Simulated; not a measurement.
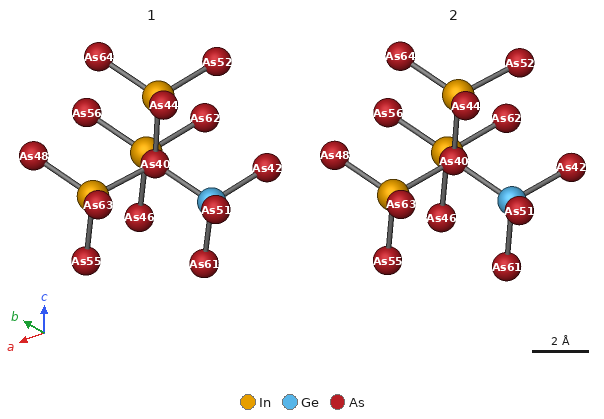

Two geometries of a defect cell of composition In31GeAs32, drawn at one scale. One is the start of a relaxation, the other its converged end. The picture is a ball-and-stick view of the atoms within 5.0 Å of the atom that moves most (axes of the cell of the calculation (origin shifted)), seen from a free direction.

All numbers below come from DFT, PBEsol, PAW, plane waves. Settings: plane-wave cutoff 420 eV; k-point mesh 1 × 1 × 1; mesh shifted by (0.25, 0.25, 0.25); collinear spin; atoms relaxed in a fixed cell; force threshold 0.03 eV/Å; at most 80 steps.

Which one is relaxed?

Answer. Structure 1 is the relaxed one. The energy falls by 0.510 eV per cell of the calculation in 3 geometry steps. The largest force component goes from 0.69 to 0.017 eV/Å. The largest move is that of an As atom, 0.17 Å along [−2 −2 −3]. By element the largest moves are As 0.17 Å, In 0.10 Å, Ge 0.08 Å. The cell stays as it was. Near-neighbour distances that change, for instance: As–Ge 2.659 → 2.514 Å, As–Ge 2.639 → 2.514 Å, As–Ge 2.619 → 2.515 Å, As–In 2.583 → 2.650 Å. Bond angles that change, for instance: As–In–As 107.5° → 111.6°, In–As–In 110.1° → 106.9°, As–Ge–As 108.1° → 111.1°. Cost: 14 s on 1 × NVIDIA GB300 Max-Q with 8 threads of Arm Neoverse-V2, peak memory 2.6 GiB.
